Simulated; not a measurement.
Cd₃₁NaTe₃₂: several calculations on one system

## 1. Relaxation

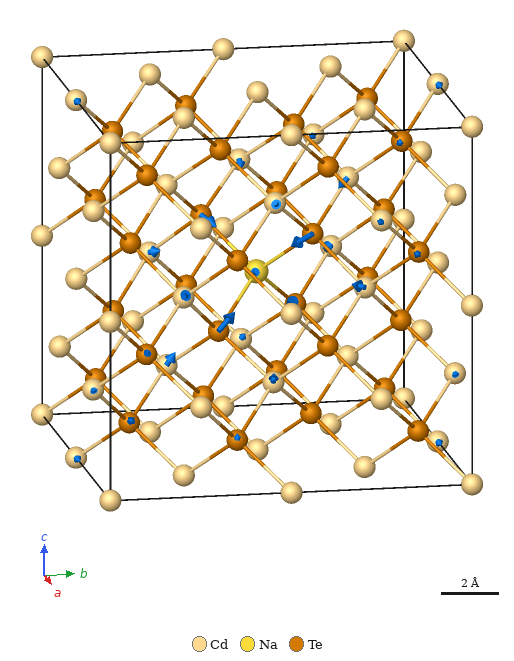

This is a relaxation of a defect cell of composition Cd$_{31}$NaTe$_{32}$ (cell charge −1). The starting structure is drawn; blue arrows show the displacements, magnified 30 times.

The picture is a ball-and-stick view of the cell of the calculation, seen slightly off an axis.

Theory: DFT, HSE06, PAW, plane waves. (plane-wave cutoff 420 eV; k-point mesh 1 × 1 × 1; mesh shifted by (0.25, 0.25, 0.25); no spin polarisation; atoms relaxed in a fixed cell; force threshold 0.03 eV/Å; at most 80 steps)

Which element moves most?

Answer. Tellurium: up to 0.037 Å, against 0.020 Å for cadmium.

What did the optimiser do to the structure, and how much energy did it gain?

Answer. The largest move is that of a Te atom, 0.037 Å along [−1 −1 −1]. Largest moves by element: Te 0.037 Å, Cd 0.020 Å, Na 0.011 Å. The cell stays as it was. Near-neighbour distances that change, for instance: Na–Te 2.927 → 2.897 Å, Cd–Te 2.803 → 2.811 Å. The energy falls by 10.1 meV per cell of the calculation in 2 geometry steps. The largest force component goes from 0.066 to 0.0072 eV/Å. The run took 100 s on 1 × NVIDIA GB200 with 8 threads of Arm Neoverse-V2, peak memory 7.6 GiB.

Limits of the set-up: the cell is charged, on a uniform background, and energies carry no finite-size correction.

## 2. Relaxation

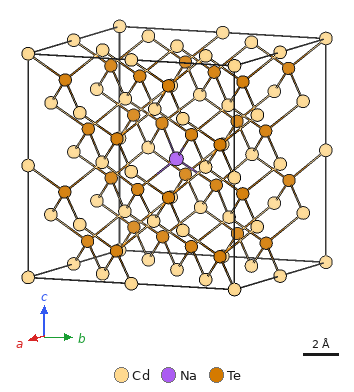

A defect cell of composition Cd₃₁NaTe₃₂, before the relaxation. A ball-and-stick model of the cell of the calculation, seen slightly off an axis.

Level of theory: DFT, HSE06, PAW, plane waves.

Settings: plane-wave cutoff 420 eV; k-point mesh 1 × 1 × 1; mesh shifted by (0.25, 0.25, 0.25); collinear spin; atoms relaxed in a fixed cell; force threshold 0.03 eV/Å; at most 80 steps.

```
CELL_PARAMETERS angstrom
12.97855 0.00000 0.00000
0.00000 12.97855 0.00000
0.00000 0.00000 12.97855
ATOMIC_POSITIONS crystal
Cd 0.99954 0.00011 0.00023
Cd 0.99888 0.99929 0.50029
Cd 0.99945 0.50007 0.99950
Cd 0.00057 0.50008 0.50013
Cd 0.49935 0.99922 0.99936
Cd 0.49984 0.00019 0.50026
Cd 0.50009 0.50002 0.00036
Cd 0.25062 0.25099 0.00108
Cd 0.24896 0.24924 0.50286
Cd 0.25003 0.75011 0.00045
Cd 0.24870 0.75226 0.49942
Cd 0.74957 0.25010 0.99937
Cd 0.75206 0.24886 0.49836
Cd 0.74946 0.74956 0.00062
Cd 0.74933 0.74894 0.50390
Cd 0.25046 0.00140 0.25113
Cd 0.24976 0.99999 0.74999
Cd 0.24933 0.50333 0.24929
Cd 0.24880 0.49917 0.75233
Cd 0.74941 0.99940 0.25043
Cd 0.74919 0.00018 0.74980
Cd 0.75216 0.49867 0.24892
Cd 0.74971 0.50299 0.74942
Cd 0.00117 0.25072 0.25051
Cd 0.99962 0.25038 0.74956
Cd 0.99960 0.74987 0.25085
Cd 0.99986 0.74987 0.75035
Cd 0.50284 0.24882 0.24862
Cd 0.49842 0.24920 0.75150
Cd 0.49869 0.75173 0.24962
Cd 0.50295 0.74935 0.75005
Na 0.49591 0.49526 0.49557
Te 0.12488 0.12467 0.12461
Te 0.12272 0.12284 0.62517
Te 0.12249 0.62533 0.12310
Te 0.12504 0.62502 0.62518
Te 0.62541 0.12249 0.12260
Te 0.62482 0.12559 0.62480
Te 0.62454 0.62478 0.12583
Te 0.62558 0.62587 0.62651
Te 0.37477 0.37504 0.12606
Te 0.36819 0.36901 0.63226
Te 0.37382 0.87630 0.12401
Te 0.37504 0.87457 0.62556
Te 0.87615 0.37356 0.12316
Te 0.87416 0.37504 0.62479
Te 0.87460 0.87447 0.12484
Te 0.87509 0.87520 0.62547
Te 0.37510 0.12600 0.37507
Te 0.37379 0.12355 0.87632
Te 0.36844 0.63232 0.36942
Te 0.37471 0.62519 0.87497
Te 0.87642 0.12319 0.37346
Te 0.87462 0.12459 0.87440
Te 0.87412 0.62495 0.37528
Te 0.87494 0.62515 0.87554
Te 0.12581 0.37501 0.37480
Te 0.12314 0.37369 0.87623
Te 0.12337 0.87636 0.37400
Te 0.12461 0.87467 0.87495
Te 0.63221 0.36828 0.36818
Te 0.62479 0.37508 0.87436
Te 0.62511 0.87427 0.37554
Te 0.62521 0.87523 0.87561
```

Predict the outcome.

Over 2 geometry steps the energy falls by 7.9 meV per cell of the calculation. Largest force component: 0.076 eV/Å at the start, 0.0082 eV/Å at the end. Te51 moves most: 0.042 Å roughly along [2 −2 1]. By element the largest moves are Te 0.042 Å, Cd 0.024 Å, Na 0.018 Å. The cell stays as it was. Some distances before and after: Na32–Te42 2.929 → 2.904 Å, Na32–Te40 2.932 → 2.910 Å, Cd29–Te38 2.823 → 2.831 Å, Na32–Te61 2.929 → 2.923 Å.

Step by step:

| step | E − E(0), meV/atom | largest force component, eV/Å |
| --- | --- | --- |
| 0 | 0.00 | 0.0761 |
| 1 | -0.08 | 0.0490 |
| 2 | -0.12 | 0.0082 |

## 3. Defect

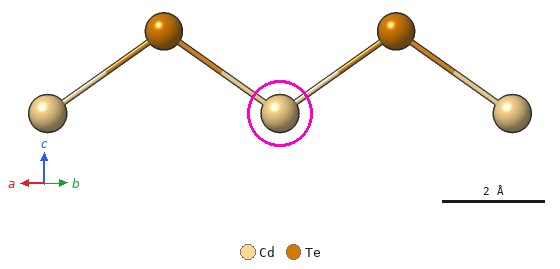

Perfect CdTe. Style: ball-and-stick. Shown: the atoms within 4.6 Å of one point, in a slice 4.2 Å thick across the line of sight, along [110].

Method: DFT, PBEsol, PAW, plane waves. Settings: plane-wave cutoff 420 eV; k-point mesh 1 × 1 × 1; mesh shifted by (0.25, 0.25, 0.25); no spin polarisation. Fermi-Dirac smearing of 0.01 eV. A uniform background neutralises the charged cell. The axes drawn are those of the host's conventional cell.

A cadmium atom is replaced by sodium at the ringed place, in charge state −1. The supercell has 64 sites, and the atoms are relaxed at the host's cell.

How do the neighbours respond?

Answer. In the host the Cd atom has 4 Te at 2.81 Å; the Na atom ends with 4 Te at 2.93 Å. Of the host's atoms, a tellurium atom moves furthest from its site, by 0.14 Å.

The relaxed defect, seen from the same direction:

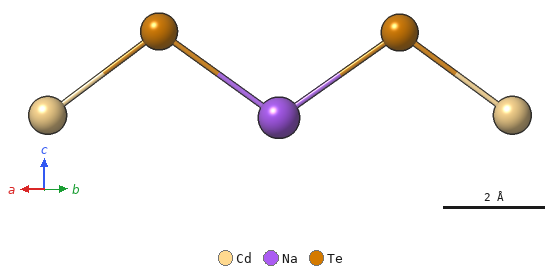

Limits of the set-up: the cell is charged, on a uniform background, and energies carry no finite-size correction.
